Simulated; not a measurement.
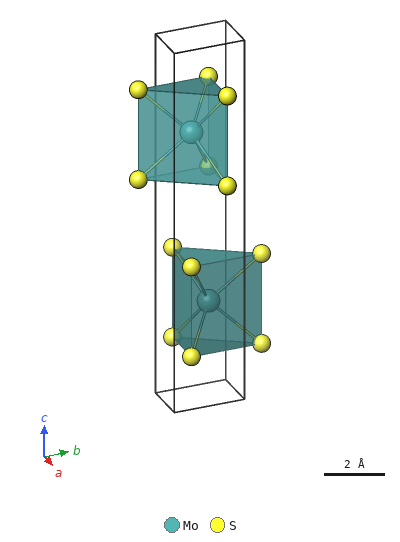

The structure (polyhedral view of the cell of the calculation, seen slightly off an axis; polyhedra are completed across the faces of the cell).

Band-structure calculation, with input and output: MoS2

System: MoS2 (6 atoms in the cell).
Method: DFT, r2SCAN+rVV10, plane waves, PAW, no spin polarisation.

The structure was built on a prototype by a generator. The geometry comes from this level: r2scan-rvv10.

**The program's output**
```
scf.n_extra_bands = 5 over 26 filled bands (N_el = 52.0): the run solves 31 bands
Engine: dft, aarch64-unknown-linux-gnu
Pseudopotentials: kind: paw
Pseudopotential: Mo, paw, valence charge 14, recommended cutoff 500 eV (meta_gga), Mo.paw
Pseudopotential: S, paw, valence charge 6, recommended cutoff 500 eV (meta_gga), S.paw
Functional definition: r2SCAN+rVV10
  parameter k0 = 0.174
  parameter k1 = 0.065
  parameter a1 = 4.9479
  exchange = r2scan_x(k0 = k0, k1 = k1, a1 = a1)
  correlation = r2scan_c + rvv10(11.95, 0.0093)
Crystal: 6 atoms, lattice volume = 108.426 Å³
Basis set: ecut = 500 eV, 2763 PW (Γ), exchange–correlation on 108×108×432 points (64 copies of the dense FFT grid, shifted against one another)
Bands: 31, of which v1, the nominal top of the filled ones, is band 26 counted from 1 (25 counted from 0)
Symmetry: 24 space group operations
Space group: P63/mmc (ITA 194), of the structure as read, at distance tolerance 4.8e-5 Å
k-points: 38 of 288
Non-local potential: Mo, projectors of the file, l = 0: 3, l = 1: 2, l = 2: 2, l = 3: 1
Non-local potential: S, projectors of the file, l = 0: 2, l = 1: 2, l = 2: 2
PAW form: soft (Blöchl's): semilocal exchange-correlation on the pseudo side does not see the compensation charge
rVV10 density: all electrons in the spheres
PAW frozen core: Mo, regenerated for the run's functional (the file was generated under x = pbe(κ = 0.804, μ = 0.2195149727645171), c = pbe(β = 0.06672455060314922))
PAW frozen core: S, regenerated for the run's functional (the file was generated under x = pbe(κ = 0.804, μ = 0.2195149727645171), c = pbe(β = 0.06672455060314922))
PAW one-centre angular grid: Mo, 590 points (default); XC on 160 Gauss nodes
PAW one-centre angular grid: S, 302 points (default); XC on 160 Gauss nodes
Initial density: superposition of atomic densities (neutral atoms: chi_scale 0, normalization atom), corrected by the library's trained network
Initial wavefunctions: pseudopotential atomic-orbital guess
Functional: x = r2scan, c = r2scan + rvv10(b = 11.95, C = 0.0093); τ floored in thin density (d = 2e-4 eV/Å³)
SCF iter   1: F=—  HF=-13559.117846 eV  |F-HF|=—  |Δ(HF+E_count)|=         —  Δρ=1.06e-2  dr2=1.68e-1  dr2_τ=1.02e-1  ethr=1.77e-3  ⟨swp⟩=6.9  Hψ=5293  notcnv=0
preconditioner: auto → Resta (q_TF=auto, 2.414 Å⁻¹)  ε∞=7.9  [insulator: Δε(μ)=0.998 eV  Ē_g=8.121 eV  σ=0.030 eV  W_gap=1.00  n_scr=26 (ndim 8)  ℏωp=21.4 eV  f_vac=0.021  D(μ)=0.00/eV (n_scr^D=0)  ε∞_Penn≈7.9]
SCF iter   2: F=—  HF=-13559.192831 eV  |F-HF|=—  |Δ(HF+E_count)|=   7.50e-2  Δρ=5.24e-3  dr2=1.37e-2  dr2_τ=5.63e-3  ethr=3.23e-4  ⟨swp⟩=2.9  Hψ=2386  notcnv=0  defer=28
SCF iter   3: F=—  HF=-13559.196429 eV  |F-HF|=—  |Δ(HF+E_count)|=   3.60e-3  Δρ=2.93e-3  dr2=5.79e-3  dr2_τ=3.60e-4  ethr=2.64e-5  ⟨swp⟩=2.0  Hψ=1714  notcnv=0  defer=28
SCF iter   4: F=—  HF=-13559.198690 eV  |F-HF|=—  |Δ(HF+E_count)|=   2.26e-3  Δρ=3.16e-4  dr2=1.70e-4  dr2_τ=1.02e-5  ethr=1.11e-5  ⟨swp⟩=2.2  Hψ=1918  notcnv=0  defer=28
SCF iter   5: F=—  HF=-13559.198711 eV  |F-HF|=—  |Δ(HF+E_count)|=   2.02e-5  Δρ=1.12e-4  dr2=3.39e-5  dr2_τ=1.75e-6  ethr=3.28e-7  ⟨swp⟩=2.3  Hψ=1933  notcnv=0  defer=28
SCF iter   6: F=—  HF=-13559.198713 eV  |F-HF|=—  |Δ(HF+E_count)|=   2.21e-6  Δρ=2.23e-5  dr2=6.63e-7  dr2_τ=4.07e-8  ethr=6.53e-8  ⟨swp⟩=2.0  Hψ=1632  notcnv=0  defer=28
SCF iter   7: F=-13559.198713 eV  HF=-13559.198713 eV  |F-HF|=9.71e-10  |Δ(HF+E_count)|=   2.42e-7  Δρ=4.40e-6  dr2=2.74e-8  dr2_τ=1.27e-9  ethr=1.92e-10  ⟨swp⟩=9.4  Hψ=5853  notcnv=0
SCF 1 converged in 7 iterations: F = -13559.198713 eV  dr2 = 2.74e-8
  greatest PAW one-centre occupation: 0.996 electrons in one spin orbital (limit 2), on the Mo atom at site 1 (counted from 0), in its partial waves of l = 0
NSCF: frozen V_eff on 6 k-points
SCF converged after 7 iterations
Free energy (F): -13559.198713 eV
Harris-Foulkes:  -13559.198713 eV  (|F-HF|=9.71e-10)
Internal energy: -13559.198713 eV  (E = F + TS)
E sigma→0 (E₀):  -13559.198713 eV
Fermi energy:    11.073063 eV
--- Per-component energies (eV) ---
  E_band       = -361.856974
  E_kinetic    = 1308.887751
  E_local      = -4017.084490  (includes V_loc(G=0)·N_el)
  E_nonlocal   = 396.644341
  E_hartree    = 1548.842274
  E_xc         = -720.047323
  E_vxc        = -891.259293  (∫ρ·V_xc dr)
  E_paw        = -8871.551690  (= ΣΔE_a)
  E_vpaw       = -308.164817  (= ΣTr[D̂ρ^β])
  E_aug_tail   = 0.000014  (compensation charges beyond the density's cutoff)
  E_vtau       = 51.440680  (kinetic-family band-sum trace: ∫τ·v_τ [+ j·A + Jᵃ·Aᵃ] dr)
  E_ewald      = -3204.008115
  E_core_change = -0.881474  (= ΣΔE_core)
  E_smearing   = -0.000000  (= −TS)
  E_closure    = -0.000000  (closes the sum)
  Σ components = -13559.198713   (vs F -13559.198713, Δ=0.00e0)
--- Forces (eV/Å), atoms counted from 1 ---
  atom   1  Mo     0.00000000    -0.00000000     0.00000000
  atom   2  Mo     0.00000000     0.00000000     0.00000000
  atom   3  S     -0.00000000    -0.00000000    -0.00002142
  atom   4  S     -0.00000000    -0.00000000     0.00002142
  atom   5  S      0.00000000     0.00000000    -0.00002142
  atom   6  S     -0.00000000     0.00000000     0.00002142
  max |Σ_I F_I| component: 1.62e-17 eV/Å
--- Stress (GPa, compression-positive) ---
        0.002045      -0.000000       0.000000
       -0.000000       0.002045       0.000000
        0.000000       0.000000       0.002453
  P = ⅓ Tr σ = 0.0022 GPa (0.022 kbar)
--- Band table (eV; the first three rows and the last of 38) ---
  k-point 0: bands = ["-52.9206", "-52.9206", "-26.3270", "-26.3269", "-26.1046", "-26.1046", "-26.1046", "-26.1046", "-5.0726", "-4.8354", "-3.7515", "-3.3545", "3.4729", "4.4614", "7.0079", "7.0854", "7.0854", "7.0976", "7.0976", "8.2325", "8.2325", "8.2739", "8.2739", "9.2284", "9.4579", "10.5923", "12.8343", "12.8343", "12.8579", "12.8579", "13.0197"]
  k-point 1: bands = ["-52.9206", "-52.9206", "-26.3270", "-26.3270", "-26.1045", "-26.1045", "-26.1045", "-26.1045", "-4.9688", "-4.9688", "-3.5404", "-3.5404", "3.8946", "3.8946", "7.0914", "7.0914", "7.0914", "7.0914", "7.9171", "7.9171", "8.2532", "8.2532", "8.2532", "8.2532", "10.3001", "10.3001", "12.8397", "12.8397", "12.8397", "12.8397", "13.1031"]
  k-point 2: bands = ["-52.9178", "-52.9178", "-26.3213", "-26.3212", "-26.1329", "-26.1329", "-26.1110", "-26.1109", "-4.9634", "-4.7276", "-3.7024", "-3.3173", "3.5965", "4.5816", "6.7687", "6.8478", "6.8674", "7.1947", "7.2118", "7.8239", "8.0595", "8.1053", "8.3810", "9.3958", "9.4616", "10.3906", "12.7258", "12.7658", "12.8265", "12.8863", "12.9215"]
  k-point 37: bands = ["-52.8722", "-52.8722", "-26.4144", "-26.4144", "-26.3660", "-26.3660", "-26.2305", "-26.2305", "-2.6963", "-2.6963", "-2.6288", "-2.6288", "4.1824", "4.1824", "5.0126", "5.0126", "5.6084", "5.6084", "5.9829", "5.9829", "6.9708", "6.9708", "7.5786", "7.5786", "9.8420", "9.8420", "11.6651", "11.6651", "13.0795", "13.0795", "13.6540"]
```

**File bands.tsv**
```
# k_distance	band_0	band_1	band_2	band_3	band_4	band_5	band_6	band_7	band_8	band_9	band_10	band_11	band_12	band_13	band_14	band_15	band_16	band_17	band_18	band_19	band_20	band_21	band_22	band_23	band_24	band_25	band_26	band_27	band_28	band_29	band_30
# fermi_ev = 11.073063
# lock_threshold_ev = 1e-6
# [0, 0, 0] at k_distance = 0.000000
# [0.5, 0, 0] at k_distance = 1.143268
# [0.3333333333, 0.3333333333, 0] at k_distance = 1.803333
# [0, 0, 0.5] at k_distance = 3.147421
# [0.5, 0, 0.5] at k_distance = 4.290688
# [0.3333333333, 0.3333333333, 0.5] at k_distance = 4.950754
# levels_relative_to = fermi_ev
# free_energy_ev = -13559.198713
# largest_residual_norms_ev = 1.088e-4 1.223e-3 3.282e-4 2.884e-4 2.710e-4 3.012e-4 2.991e-4 3.115e-4 8.705e-4 1.108e-3 1.171e-3 1.278e-3 7.425e-4 7.987e-4 7.031e-4 6.725e-4 1.413e-3 1.493e-3 1.001e-3 1.349e-3 8.931e-4 8.801e-4 8.526e-4 1.057e-3 1.457e-3 1.389e-3 1.373e-3 1.446e-3 4.581e-4 1.240e-3 9.833e-4
0.000000	-63.993693	-63.993689	-37.400081	-37.400008	-37.177628	-37.177628	-37.177622	-37.177622	-16.145705	-15.908434	-14.824593	-14.427543	-7.600176	-6.611685	-4.065148	-3.987625	-3.987625	-3.975458	-3.975458	-2.840542	-2.840542	-2.799186	-2.799186	-1.844631	-1.615124	-0.480780	1.761275	1.761275	1.784844	1.784844	1.946641
1.143268	-63.950652	-63.950648	-37.588253	-37.588245	-37.314222	-37.314213	-37.272192	-37.272181	-14.099547	-14.004501	-13.909390	-13.822934	-7.403667	-7.124628	-6.358350	-6.145181	-5.793901	-5.173230	-4.600086	-4.529089	-3.316030	-3.104721	-2.372419	-2.198597	-1.928917	-1.813078	1.199076	1.242850	1.619714	1.859146	2.656864
1.803333	-63.945248	-63.945248	-37.487482	-37.487482	-37.439107	-37.439085	-37.303513	-37.303513	-13.769400	-13.769400	-13.701757	-13.701757	-6.958641	-6.811352	-6.089051	-6.089051	-5.589317	-5.350172	-4.900301	-4.900301	-4.405699	-4.405699	-3.342999	-3.342999	-1.295691	-1.152517	0.591044	0.591044	1.563130	2.546856	2.546856
3.147421	-63.993685	-63.993685	-37.400024	-37.400024	-37.177611	-37.177611	-37.177611	-37.177611	-16.041819	-16.041819	-14.613506	-14.613506	-7.178463	-7.178463	-3.981628	-3.981628	-3.981628	-3.981628	-3.156012	-3.156012	-2.819860	-2.819860	-2.819860	-2.819860	-0.772915	-0.772915	1.766607	1.766607	1.766607	1.766607	2.030026
4.290688	-63.950649	-63.950649	-37.588246	-37.588246	-37.314211	-37.314211	-37.272183	-37.272183	-14.062691	-14.062691	-13.855478	-13.855478	-7.272792	-7.272792	-6.307960	-6.307960	-5.415739	-5.415739	-4.565596	-4.565596	-3.224313	-3.224313	-2.285416	-2.285416	-1.863784	-1.863784	1.219035	1.219035	1.748192	1.748192	3.000990
4.950754	-63.945254	-63.945254	-37.487493	-37.487493	-37.439109	-37.439109	-37.303529	-37.303529	-13.769352	-13.769352	-13.701834	-13.701834	-6.890627	-6.890627	-6.060473	-6.060473	-5.464629	-5.464629	-5.090125	-5.090125	-4.102252	-4.102252	-3.494436	-3.494436	-1.231085	-1.231085	0.592025	0.592025	2.006389	2.006389	2.580968
```

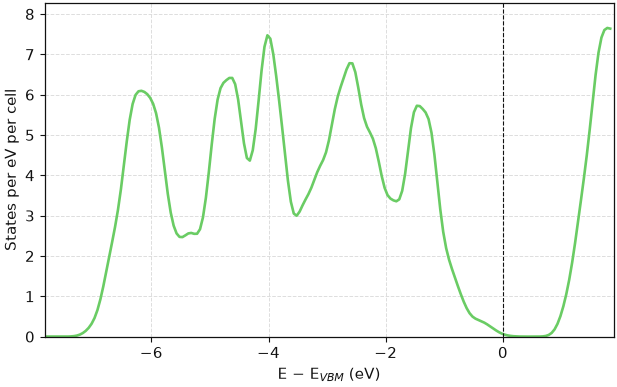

Density of states (the curve is built from the levels of the k mesh with Gaussians 0.3 eV wide, which also blur the band edges), with energies from the valence-band top. There is a gap of 1.02 eV on the k-point mesh. The curves stop near 1.4 eV above the Fermi level, where the computed bands end. Small ripples come from the finite k-point mesh.

This output came from the following input.

**Input**
```yaml
crystal:
  lattice:
    - [3.1730094956, 0.0, 0.0]
    - [-1.5865047478, 2.7479068296, 0.0]
    - [0.0, 0.0, 12.4354381153]
  atoms:
    - { symbol: Mo, position: [0.3333333333, 0.6666666667, 0.25] }
    - { symbol: Mo, position: [0.6666666667, 0.3333333333, 0.75] }
    - { symbol: S, position: [0.6666666667, 0.3333333333, 0.3751044208] }
    - { symbol: S, position: [0.6666666667, 0.3333333333, 0.1248955792] }
    - { symbol: S, position: [0.3333333333, 0.6666666667, 0.8751044208] }
    - { symbol: S, position: [0.3333333333, 0.6666666667, 0.6248955792] }
kpoints:
  mp_grid: { grid: [12, 12, 2] }
  band_path:
    path:
      - [0.0, 0.0, 0.0]
      - [0.5, 0.0, 0.0]
      - [0.3333333333, 0.3333333333, 0.0]
      - [0.0, 0.0, 0.5]
      - [0.5, 0.0, 0.5]
      - [0.3333333333, 0.3333333333, 0.5]
    npoints: 1
hamiltonian:
  xc: r2scan
  dispersion: rvv10
scf:
  occupations: { method: fermi_dirac, width: 0.03 }
  n_extra_bands: 5
output:
  forces: true
  stress: true
  eigenvalues: true
```

Command:
```bash
dft run input.yaml --threads 2 --pin off --max-ram 2211MiB --backend cpu --events-out ev --progress --plain --runs-dir out
```

**Summary**

| quantity | value |
| --- | --- |
| outcome | converged |
| space group (tolerance 0.01 Å) | P6₃/mmc (194) |
| electrons treated | 52 |
| free energy | −13559.1987 eV |
| Fermi energy | 11.073 eV |
| band gap | 1.02 eV |
| pressure | 0.00 GPa |
| largest force (length of the vector) | under 0.001 eV/Å |
| hardware | 2 threads of Arm Neoverse V2, 24 GiB of memory available, shared host |
| wall time | 12 s (CPU time 24 s) |
| peak memory | 0.78 GiB |
